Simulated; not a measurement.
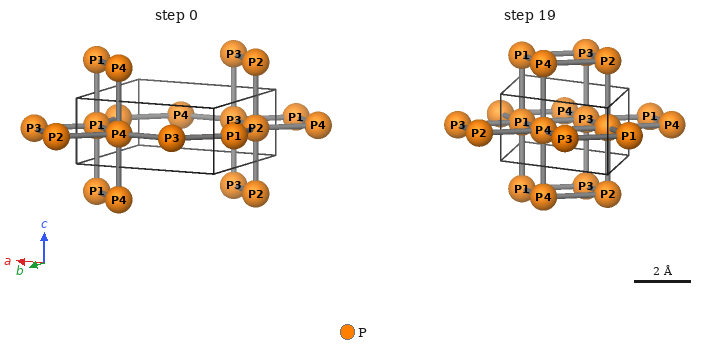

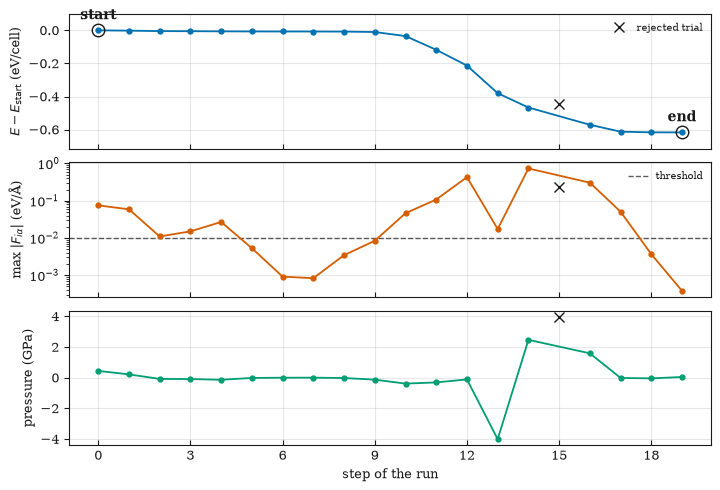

First and last geometry of a relaxation of solid P (a generated structure, set up in Cmmm), with the history of the run. The picture is a ball-and-stick view of the cell of the calculation, seen from a free direction.

Computed with DFT PBE, scalar-relativistic, plane waves, PAW.

Input
```yaml
crystal:
  lattice:
    - [3.8070821511, -4.2893539872, 0.0]
    - [3.8070821511, 4.2893539872, 0.0]
    - [0.0, 0.0, 2.4016757155]
  atoms:
    - { symbol: P, position: [0.9893754062, 0.6972208604, 0.5] }
    - { symbol: P, position: [0.0106245938, 0.3027791396, 0.5] }
    - { symbol: P, position: [0.3027791396, 0.0106245938, 0.5] }
    - { symbol: P, position: [0.6972208604, 0.9893754062, 0.5] }
basis:
  ecutwfc: 420
kpoints:
  mp_grid: { grid: [8, 8, 20] }
hamiltonian:
  xc: pbe
scf:
  occupations: { method: gaussian, width: 0.1 }
output:
  forces: true
  stress: true
  eigenvalues: true
  write_density: true
  write_potential: true
  elf: true
  volumetric_format: npy
relax:
  adjacent_minimum: "off"
  f_tol: 0.01
  max_steps: 80
  cell: { stress_tol: 0.05 }
```

Run as
```bash
dft run input.yaml --threads 1 --pin off --max-ram 2560MiB --backend cpu --events-out ev --progress --plain --runs-dir out
```

Question: What do the curves and the structures tell?

Answer: The run was cut off at its time limit before the program reported convergence, but its last step already meets the force threshold: the largest component is 0.00038 eV/Å against 0.01 eV/Å. The pressure is within 0.04 GPa of its target. The energy falls by 0.617 eV per cell of the calculation in 18 accepted moves (19 points after the start). Largest force component: 0.075 eV/Å at the start, 0.00038 eV/Å at the end. The pressure goes from 0.44 to 0.04 GPa. The line search rejected the trial step at point 15 of the run, counted from 0. The largest moves relative to the cell, 0.50 Å, are those of P1, P2, P3 and P4. P3 goes along [2 3 0]. The drawn cell changes as follows: a = b 5.735 → 5.479 Å (−4.5 %), c 2.402 → 2.435 Å (+1.4 %), γ 96.8° → 126.9°; the volume changes by −25.5 %. Among the contacts that change: P1–P3 5.228 → 2.449 Å, P1–P2 2.280 → 2.451 Å, P1–P3 (another image) 2.386 → 2.448 Å, P1–P4 2.506 → 2.451 Å. Among the angles between lasting bonds that change: P1–P2–P3 141.5° → 180.0°, P1–P2–P4 128.5° → 90.0°. Within 0.06 Å the space group is Cmmm at the start and Pm-3m at the end; at a tighter tolerance it can be lower.

```json
{"step": "0", "E − E(0), meV/atom": "0.00", "largest force component, eV/Å": "0.0751", "pressure, GPa": "0.44", "volume, Å³/atom": "19.610", "note": ""}
{"step": "1", "E − E(0), meV/atom": "-0.47", "largest force component, eV/Å": "0.0589", "pressure, GPa": "0.21", "volume, Å³/atom": "19.669", "note": ""}
{"step": "2", "E − E(0), meV/atom": "-1.15", "largest force component, eV/Å": "0.0110", "pressure, GPa": "-0.08", "volume, Å³/atom": "19.729", "note": ""}
{"step": "3", "E − E(0), meV/atom": "-1.29", "largest force component, eV/Å": "0.0151", "pressure, GPa": "-0.09", "volume, Å³/atom": "19.703", "note": ""}
{"step": "4", "E − E(0), meV/atom": "-1.51", "largest force component, eV/Å": "0.0269", "pressure, GPa": "-0.14", "volume, Å³/atom": "19.621", "note": ""}
{"step": "5", "E − E(0), meV/atom": "-1.68", "largest force component, eV/Å": "0.0053", "pressure, GPa": "-0.02", "volume, Å³/atom": "19.545", "note": ""}
{"step": "6", "E − E(0), meV/atom": "-1.72", "largest force component, eV/Å": "0.0009", "pressure, GPa": "0.00", "volume, Å³/atom": "19.484", "note": ""}
{"step": "7", "E − E(0), meV/atom": "-1.77", "largest force component, eV/Å": "0.0008", "pressure, GPa": "0.00", "volume, Å³/atom": "19.412", "note": ""}
{"step": "8", "E − E(0), meV/atom": "-1.89", "largest force component, eV/Å": "0.0035", "pressure, GPa": "-0.02", "volume, Å³/atom": "19.311", "note": ""}
{"step": "9", "E − E(0), meV/atom": "-2.53", "largest force component, eV/Å": "0.0084", "pressure, GPa": "-0.13", "volume, Å³/atom": "19.079", "note": ""}
{"step": "10", "E − E(0), meV/atom": "-8.67", "largest force component, eV/Å": "0.0462", "pressure, GPa": "-0.39", "volume, Å³/atom": "18.598", "note": ""}
{"step": "11", "E − E(0), meV/atom": "-29.39", "largest force component, eV/Å": "0.1077", "pressure, GPa": "-0.31", "volume, Å³/atom": "18.051", "note": ""}
{"step": "12", "E − E(0), meV/atom": "-53.25", "largest force component, eV/Å": "0.4291", "pressure, GPa": "-0.11", "volume, Å³/atom": "17.437", "note": ""}
{"step": "13", "E − E(0), meV/atom": "-94.99", "largest force component, eV/Å": "0.0174", "pressure, GPa": "-4.01", "volume, Å³/atom": "16.655", "note": ""}
{"step": "14", "E − E(0), meV/atom": "-116.61", "largest force component, eV/Å": "0.7342", "pressure, GPa": "2.47", "volume, Å³/atom": "15.130", "note": ""}
{"step": "15", "E − E(0), meV/atom": "-110.70", "largest force component, eV/Å": "0.2318", "pressure, GPa": "3.97", "volume, Å³/atom": "14.435", "note": "rejected"}
{"step": "16", "E − E(0), meV/atom": "-142.70", "largest force component, eV/Å": "0.3049", "pressure, GPa": "1.59", "volume, Å³/atom": "14.704", "note": ""}
{"step": "17", "E − E(0), meV/atom": "-153.13", "largest force component, eV/Å": "0.0506", "pressure, GPa": "-0.02", "volume, Å³/atom": "14.643", "note": ""}
{"step": "18", "E − E(0), meV/atom": "-154.15", "largest force component, eV/Å": "0.0037", "pressure, GPa": "-0.05", "volume, Å³/atom": "14.626", "note": ""}
{"step": "19", "E − E(0), meV/atom": "-154.21", "largest force component, eV/Å": "0.0004", "pressure, GPa": "0.04", "volume, Å³/atom": "14.613", "note": ""}
```

Limits of the set-up: without a dispersion correction the spacing of layers or molecules that only dispersion holds together is unreliable.

Cost: the PBE cell relaxation behind this (4 atoms in its input) was stopped at its time limit after 12 min of wall time on one thread of Intel Xeon at 2.5 GHz (Skylake/Cascade Lake), with a peak memory of 0.54 GiB. The host was shared, and the program was a development build.
